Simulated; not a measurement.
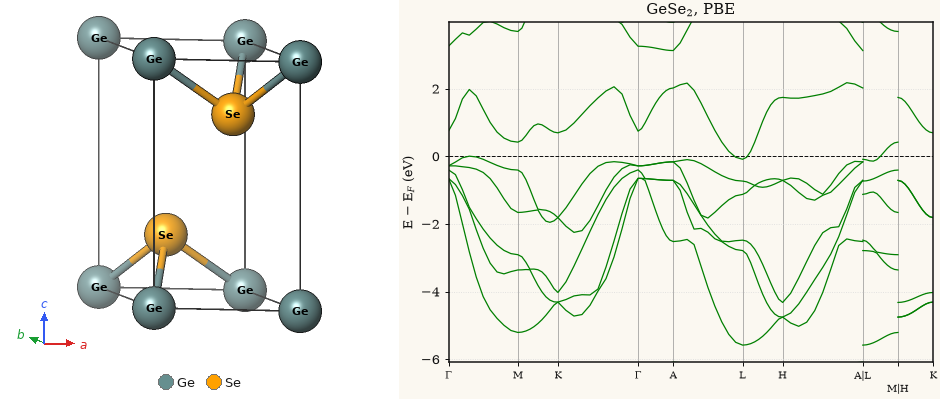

Band structure, beside the structure. Energies are counted from the Fermi level.

Calculation on CdI2-type GeSe2, space group P-3m1, 3 atoms in the cell, relaxed with r2SCAN+rVV10; a = 3.598 Å, c = 6.146 Å (hexagonal axes).

Level of theory: PBE, built-in PAW set, no spin polarisation, no spin-orbit coupling, 12×12×4 k mesh, 420 eV cutoff, Fermi-Dirac smearing of 0.02 eV.

> Does this material conduct, going by its bands?

A metal: bands cross the Fermi level along this path.

> Which levels at K lie nearest to the Fermi level?

At K the nearest levels lie 1.81 eV below and 0.70 eV above the Fermi level.

Spin-orbit coupling is left out, which matters for Se. The bands overlap only a little at an even electron count, and semilocal functionals can close small gaps, so the real material need not be a metal. The cell is at 3 GPa in this functional. The cell was built by a generator and needn't be a form met in nature. Bands are joined in order of energy, so crossings between the computed points show as kinks or gaps.

Run time: the PBE band structure behind this (3 atoms in its input) took 9.4 s (wall time) on 2 threads of Arm Neoverse N1. The command was `dft run input.yaml --threads 2 --pin off --max-ram 2211MiB --backend cpu --events-out ev --progress --plain --runs-dir out`. The host was shared with other jobs. The program was a development build.
